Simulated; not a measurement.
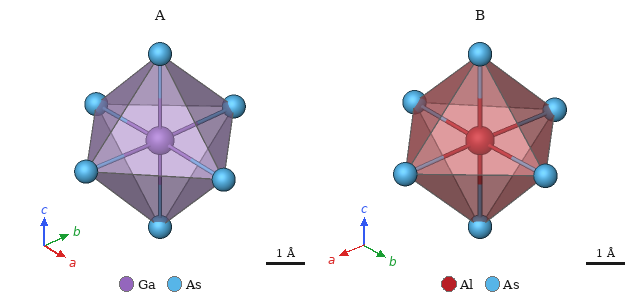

Coordination polyhedra in AlGaAs2 (I4_1/amd). The shape measure S (0 to 100) is the computed least-squares distance from an ideal polyhedron; S = 0 means ideal. Origin: the end point of a relaxation with DFT, PBEsol, plane waves, PAW.

Name each polyhedron.

A. GaAs6: an essentially ideal octahedron (coordination number 6, S = 0.04; next best trigonal prism, S = 16.2); mean bond 2.66 Å.
B. AlAs6: an essentially ideal octahedron (coordination number 6, S = 0.02; next best trigonal prism, S = 16.2); mean bond 2.63 Å.

Time and hardware: the PBEsol relaxation behind this (8 atoms in its input) took 42 s on 2 threads of AMD EPYC 7R13 (Zen 3), with a peak memory of 0.81 GiB. The host was shared with other jobs. The program was a development build.
